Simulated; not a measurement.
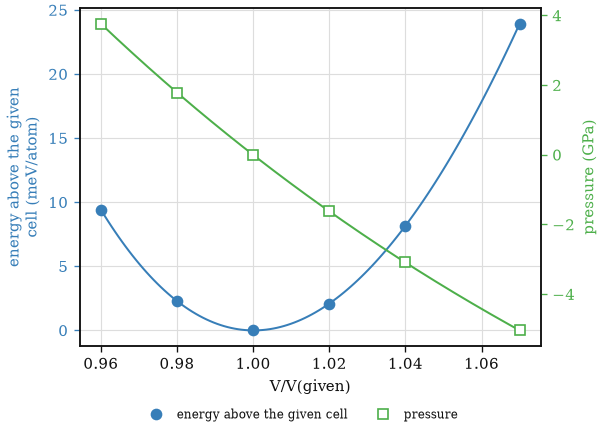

The figure shows the energy above the given cell and pressure against V/V(given) for ScAs, space group Fm-3m (No. 225) (cell built by us, not taken from a database).

Cell as given: a = 3.877 Å, b = 3.877 Å, c = 3.877 Å, α = 60.00°, β = 60.00°, γ = 60.00°; 2 atoms.

Calculation: plane-wave density functional theory, PAW datasets, Gaussian smearing 0.05 eV: equation of state, the given cell scaled in volume with shape and atoms relaxed at each volume (as far as symmetry leaves them free); third-order Birch-Murnaghan fit. Level: PBE, spin-orbit.

- PAW set: soft_2
- wave cutoff: 420 eV
- k mesh: 10×10×10
- symmetry use: detected

V(given) is 20.61 Å³/atom.

Q: Give the fitted equation-of-state parameters.

A: A third-order Birch–Murnaghan fit gives V0 = 20.61 Å³/atom, B0 = 85.1 GPa and B′ = 3.9.

Q: Read off the course of the pressure.

A: It falls from 3.763 GPa at V/V(given) 0.96 to −5.040 GPa at 1.07, and changes sign near 1.00.

Q: Is there a gap?

A: No, the levels on the k mesh show a metal at every point.

Cost: 6 of the runs behind this (inputs of 2 atoms) took 3.8 to 15 s of wall time each (median 4 s), on 4 threads of Intel Xeon Platinum 8259CL (Skylake/Cascade Lake). The hosts were shared, so the times are rough. The program was a development build.
